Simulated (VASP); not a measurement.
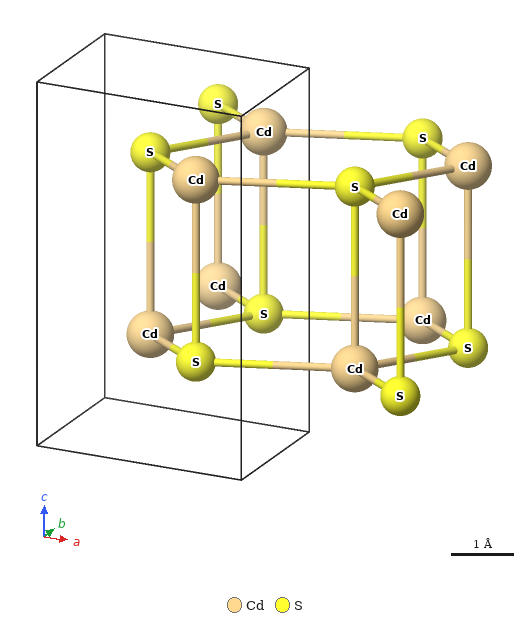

The input geometry (ball-and-stick view of the cell of the calculation, repeated 2 × 2 × 1, seen slightly off an axis). Near neighbours in the crystal (not all of them lie inside the picture): Cd has 5 S at 2.68 to 3.03 Å; S has 5 Cd at 2.68 to 3.03 Å.

Run report: CdS, band-structure calculation

- system: CdS (4 atoms in the cell)
- method: DFT, PBE, plane waves, PAW (VASP 6.6.1)

The structure was built on a prototype by a generator. The geometry comes from this level: r2SCAN (a point of a series of strains). It belongs to a series of runs on one base structure; here: hydrostatic strain +5.3%.

**OSZICAR**
```
N       E                     dE             d eps       ncg     rms          rms(c)
DAV:   1     0.244620487136E+03    0.24462E+03   -0.17192E+04  1092   0.125E+03
DAV:   2     0.186001438677E+01   -0.24276E+03   -0.23404E+03  1204   0.308E+02
DAV:   3    -0.128110841048E+02   -0.14671E+02   -0.14569E+02  1280   0.749E+01
DAV:   4    -0.129803564170E+02   -0.16927E+00   -0.16908E+00  1250   0.773E+00
DAV:   5    -0.129829590965E+02   -0.26027E-02   -0.26025E-02  1290   0.973E-01    0.795E+00
DAV:   6    -0.117134827251E+02    0.12695E+01   -0.22528E+00  1302   0.132E+01    0.688E+00
DAV:   7    -0.116904141689E+02    0.23069E-01   -0.54751E-01  1152   0.397E+00    0.383E+00
DAV:   8    -0.116890821527E+02    0.13320E-02   -0.47486E-02  1190   0.203E+00    0.324E-01
DAV:   9    -0.116873825989E+02    0.16996E-02   -0.92474E-03  1208   0.939E-01    0.113E-01
DAV:  10    -0.116879622790E+02   -0.57968E-03   -0.12406E-03  1148   0.247E-01    0.125E-01
DAV:  11    -0.116881097182E+02   -0.14744E-03   -0.13264E-04  1200   0.628E-02    0.567E-02
DAV:  12    -0.116881167578E+02   -0.70396E-05   -0.58052E-05  1166   0.401E-02    0.636E-03
DAV:  13    -0.116881191919E+02   -0.24342E-05   -0.66951E-06  1186   0.167E-02    0.443E-03
DAV:  14    -0.116881192997E+02   -0.10782E-06   -0.51142E-07  1092   0.525E-03    0.145E-03
DAV:  15    -0.116881193583E+02   -0.58522E-07   -0.18228E-07   988   0.335E-03
   1 F= -.11688119E+02 E0= -.11688119E+02  d E =-.109334E-07
       N       E                     dE             ncg
DAV:   1     0.203223045206E+04   -0.39054E+04      312
DAV:   2     0.616508063285E+03   -0.14157E+04      360
DAV:   3     0.540651705509E+03   -0.75856E+02      398
DAV:   4     0.539897489715E+03   -0.75422E+00      372
DAV:   5     0.539885476167E+03   -0.12014E-01      342
DAV:   6     0.539885156556E+03   -0.31961E-03      358
DAV:   7     0.539885146516E+03   -0.10040E-04      346
DAV:   8     0.539885146172E+03   -0.34371E-06      358
DAV:   9     0.539885146161E+03   -0.10955E-07      254
```

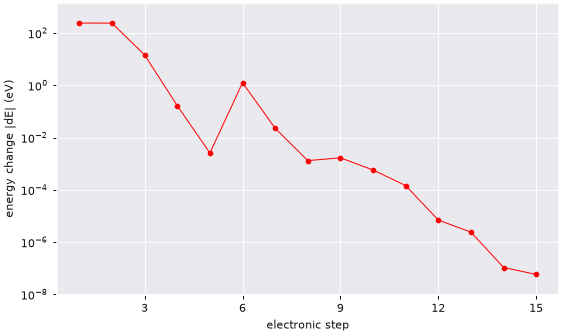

Convergence of the self-consistent field: energy change |dE| against the electronic step. It takes 15 electronic steps. The density is held fixed in the first few steps, and dE rises again when its update begins.

**Parts of OUTCAR**
```
k-points           NKPTS =     21   k-points in BZ     NKDIM =     21   number of bands    NBANDS=     26

   NELECT =      36.0000    total number of electrons

   dimension x,y,z NGX =    36 NGY =   36 NGZ =   48
   dimension x,y,z NGXF=    72 NGYF=   72 NGZF=   96

  energy-cutoff  :      520.00
  volume of cell :      112.83
      direct lattice vectors                 reciprocal lattice vectors
     4.640418326  0.000000000  0.000000000     0.215497813  0.124417720  0.000000000
    -2.320209163  4.018720155  0.000000000     0.000000000  0.248835441  0.000000000
     0.000000000  0.000000000  6.050469182     0.000000000  0.000000000  0.165276439

 k-points in reciprocal lattice and weights: KPOINTS created by Atomic Simulation Env
   0.00000000  0.00000000  0.00000000       0.007
   0.16666667  0.00000000  0.00000000       0.042
   0.33333333  0.00000000  0.00000000       0.042
   0.50000000  0.00000000  0.00000000       0.021
   0.16666667  0.16666667  0.00000000       0.042
   0.33333333  0.16666667  0.00000000       0.083
   0.33333333  0.33333333  0.00000000       0.014
   0.00000000  0.00000000  0.25000000       0.014
   0.16666667  0.00000000  0.25000000       0.083
   0.33333333  0.00000000  0.25000000       0.083
   0.50000000  0.00000000  0.25000000       0.042
   0.16666667  0.16666667  0.25000000       0.083
   0.33333333  0.16666667  0.25000000       0.167
   0.33333333  0.33333333  0.25000000       0.028
   0.00000000  0.00000000  0.50000000       0.007
   0.16666667  0.00000000  0.50000000       0.042
   0.33333333  0.00000000  0.50000000       0.042
   0.50000000  0.00000000  0.50000000       0.021
   0.16666667  0.16666667  0.50000000       0.042
   0.33333333  0.16666667  0.50000000       0.083
   0.33333333  0.33333333  0.50000000       0.014

 E-fermi :   0.7212

 k-point     1 :       0.0000    0.0000    0.0000
  band No.  band energies     occupation
      1     -11.2224      2.00000
      2     -10.7248      2.00000
      3      -7.0669      2.00000
      4      -7.0669      2.00000
      5      -7.0620      2.00000
      6      -7.0620      2.00000
      7      -6.8675      2.00000
      8      -6.8675      2.00000
      9      -6.8456      2.00000
     10      -6.7366      2.00000
     11      -6.7366      2.00000
     12      -6.3232      2.00000
     13      -2.4631      2.00000
     14      -0.6268      2.00000
     15      -0.6268      2.00000
     16       0.1324      2.00000
     17       0.1324      2.00000
     18       0.2739      2.00000
     19       0.9924      0.00000
     20       1.2172      0.00000
     21       6.1163      0.00000
     22       6.1163      0.00000
     23       7.2762      0.00000
     24       7.2762      0.00000
     25       8.6072      0.00000
     26       9.2412      0.00000

 k-point     2 :       0.1667    0.0000    0.0000
  band No.  band energies     occupation
      1     -11.1530      2.00000
      2     -10.7116      2.00000
      3      -7.0377      2.00000
      4      -7.0374      2.00000
      5      -7.0237      2.00000
      6      -7.0232      2.00000
      7      -6.8764      2.00000
      8      -6.8758      2.00000
      9      -6.8281      2.00000
     10      -6.7576      2.00000
     11      -6.7312      2.00000
     12      -6.3372      2.00000
     13      -2.2776      2.00000
     14      -1.5111      2.00000
     15      -0.9353      2.00000
     16      -0.8883      2.00000
     17      -0.0106      2.00000
     18       0.1484      2.00000
     19       2.0814      0.00000
     20       2.1549      0.00000
     21       5.6614      0.00000
     22       6.7046      0.00000
     23       7.0984      0.00000
     24       7.7909      0.00000
     25       8.0135      0.00000
     26       8.6896      0.00000

 k-point     3 :       0.3333    0.0000    0.0000
  band No.  band energies     occupation
      1     -10.9943      2.00000
      2     -10.7032      2.00000
      3      -6.9741      2.00000
      4      -6.9587      2.00000
      5      -6.9454      2.00000
      6      -6.9106      2.00000
      7      -6.8948      2.00000
      8      -6.8925      2.00000
      9      -6.7946      2.00000
     10      -6.7722      2.00000
     11      -6.7222      2.00000
     12      -6.4045      2.00000
     13      -2.5525      2.00000
     14      -2.0254      2.00000
     15      -1.8071      2.00000
     16      -1.3321      2.00000
     17      -0.3049      2.00000
     18      -0.2133      2.00000
     19       2.8088      0.00000
     20       3.2542      0.00000
     21       5.9235      0.00000
     22       7.0199      0.00000
     23       7.3064      0.00000
     24       8.2311      0.00000
     25       8.3811      0.00000
     26       8.7214      0.00000

 k-point     4 :       0.5000    0.0000    0.0000
  band No.  band energies     occupation
      1     -10.8897      2.00000
      2     -10.7234      2.00000
      3      -6.9413      2.00000
      4      -6.9059      2.00000
      5      -6.9045      2.00000
      6      -6.9021      2.00000
      7      -6.8999      2.00000
      8      -6.8649      2.00000
      9      -6.8103      2.00000
     10      -6.7183      2.00000
     11      -6.6203      2.00000
     12      -6.5467      2.00000
     13      -2.9418      2.00000
     14      -2.4844      2.00000
     15      -1.5296      2.00000
     16      -1.4326      2.00000
     17      -0.5390      2.00000
     18      -0.4495      2.00000
     19       2.8679      0.00000
     20       3.6041      0.00000
     21       6.5977      0.00000
     22       6.6440      0.00000
     23       7.8915      0.00000
     24       8.3572      0.00000
     25       8.5472      0.00000
     26       9.7612      0.00000

 k-point     5 :       0.1667    0.1667    0.0000
  band No.  band energies     occupation
      1     -11.0378      2.00000
      2     -10.7018      2.00000
      3      -7.0069      2.00000
      4      -6.9826      2.00000
      5      -6.9588      2.00000
      6      -6.9376      2.00000
      7      -6.8956      2.00000
      8      -6.8812      2.00000
      9      -6.7908      2.00000
     10      -6.7883      2.00000
     11      -6.7235      2.00000
     12      -6.3730      2.00000
     13      -2.2143      2.00000
     14      -1.9451      2.00000
     15      -1.8466      2.00000
     16      -1.2936      2.00000
     17      -0.3503      2.00000
     18      -0.1002      2.00000
     19       2.9817      0.00000
     20       3.1304      0.00000
     21       5.4490      0.00000
     22       7.0738      0.00000
     23       7.4154      0.00000
     24       7.8755      0.00000
     25       7.9509      0.00000
     26       8.6503      0.00000

 [... the levels of 15 k-points are left out ...]

 k-point    21 :       0.3333    0.3333    0.5000
  band No.  band energies     occupation
      1     -10.7302      2.00000
      2     -10.7302      2.00000
      3      -7.0001      2.00000
      4      -7.0001      2.00000
      5      -6.9201      2.00000
      6      -6.9201      2.00000
      7      -6.8416      2.00000
      8      -6.8416      2.00000
      9      -6.8223      2.00000
     10      -6.8223      2.00000
     11      -6.5597      2.00000
     12      -6.5597      2.00000
     13      -3.2556      2.00000
     14      -3.2556      2.00000
     15      -1.6837      2.00000
     16      -1.6837      2.00000
     17       0.4219      2.00000
     18       0.4219      2.00000
     19       5.1735      0.00000
     20       5.1735      0.00000
     21       5.2249      0.00000
     22       5.2249      0.00000
     23       6.9926      0.00000
     24       6.9926      0.00000
     25       7.7955      0.00000
     26       7.7955      0.00000

  Total       -4.1667084     -4.1667084     -2.9761680      0.0000000      0.0000000      0.0000000
  in kB      -59.1656641    -59.1656641    -42.2604457      0.0000000      0.0000000      0.0000000
  external PRESSURE =     -53.5305913 kB  Pullay stress =       0.0000000 kB

 POSITION                                       TOTAL-FORCE (eV/Angst)
 -----------------------------------------------------------------------------------
      0.00000      2.67915      1.51262         0.000000     -0.000000     -0.000000
      2.32021      1.33957      4.53785        -0.000000      0.000000     -0.000000
      2.32021      1.33957      1.51262         0.000000      0.000000      0.000000
      0.00000      2.67915      4.53785        -0.000000     -0.000000      0.000000
 -----------------------------------------------------------------------------------
    total drift:                                0.000000     -0.000000     -0.000000

  FREE ENERGIE OF THE ION-ELECTRON SYSTEM (eV)
  ---------------------------------------------------
  free  energy   TOTEN  =       -11.6881193583 eV

  energy  without entropy=      -11.6881193473  energy(sigma->0) =      -11.68811935
```

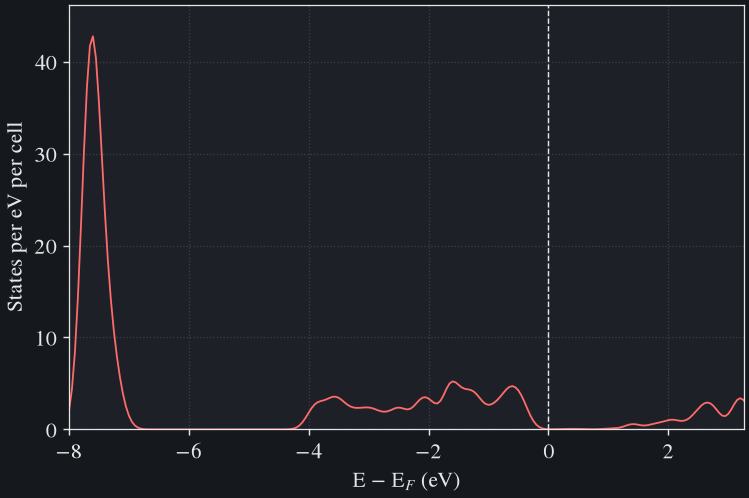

Density of states (the curve is built from the levels of the k mesh with Gaussians 0.3 eV wide, which also blur the band edges), with energies from the Fermi level. Small ripples come from the finite k-point mesh.

The run was set up as follows.

**INCAR**
```
ENCUT = 520.000000
SIGMA = 0.020000
EDIFF = 1.00e-07
GGA = PE
PREC = Accurate
IBRION = -1
ISIF = 2
ISMEAR = -1
NBANDS = 26
NELM = 120
NSW = 0
LASPH = .TRUE.
LCHARG = .FALSE.
LWAVE = .FALSE.
LREAL = .FALSE.
```

**KPOINTS**
```
KPOINTS created by Atomic Simulation Environment
0
Gamma
6 6 4
0 0 0
```

**KPOINTS_OPT**
```
special points
6
Reciprocal
0.0000000000 0.0000000000 0.0000000000 1
0.5000000000 0.0000000000 0.0000000000 1
0.3333333333 0.3333333333 0.0000000000 1
0.0000000000 0.0000000000 0.5000000000 1
0.5000000000 0.0000000000 0.5000000000 1
0.3333333333 0.3333333333 0.5000000000 1
```

**POSCAR**
```
Cd S
 1.0000000000000000
     4.6404183262138199    0.0000000000000000    0.0000000000000000
    -2.3202091631069099    4.0187201546880322    0.0000000000000000
     0.0000000000000000    0.0000000000000000    6.0504691820999996
 Cd  S
   2   2
Cartesian
  0.0000000000000000  2.6791467697920215  1.5126172955249999
  2.3202091631069099  1.3395733848960107  4.5378518865749999
  2.3202091631069099  1.3395733848960107  1.5126172955249999
  0.0000000000000000  2.6791467697920215  4.5378518865749999
```

Launch command:
```bash
mpirun -np 1 vasp_std
```

**Summary**

| quantity | value |
| --- | --- |
| outcome | converged |
| space group (tolerance 0.01 Å) | P6₃/mmc (194) |
| electrons treated | 36 |
| free energy | −11.6881 eV |
| Fermi energy | 0.721 eV |
| band gap | 0.57 eV |
| pressure | −5.35 GPa |
| largest force (length of the vector) | under 0.001 eV/Å |
| hardware | 1 CPU thread, shared host |
| wall time | 60 s |
| peak memory | 0.28 GiB |

**Notes**

The cell is under a tension of 5.4 GPa at this level, so it is not at its volume of zero pressure.

Hardware: one MPI rank of Intel Xeon Platinum 8488C. The machine was shared with other jobs.
